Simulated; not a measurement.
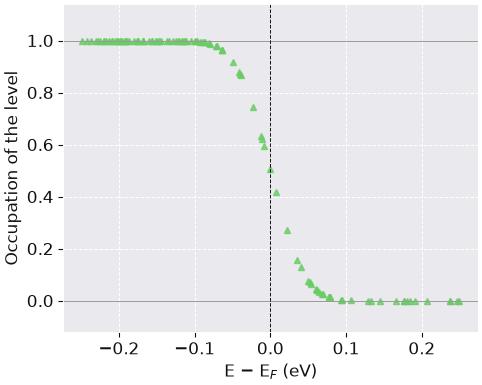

Occupations of the one-electron levels of the k mesh against their energy, from a run on SbRu, space group Fm-3m, 2 atoms in the cell, with the program.

### Name the smearing function and its width.

Gaussian smearing with a width of 0.05 eV. The occupations stay between 0 and 1 and die off fast, as an error function; the slope at the Fermi level is 1/(√π × width).

Time and hardware: the run behind this (2 atoms in its input) needed 10 s of wall time on 2 threads of Arm Neoverse V1, with a peak memory of 0.47 GiB. The host was shared, and the program was a development build.
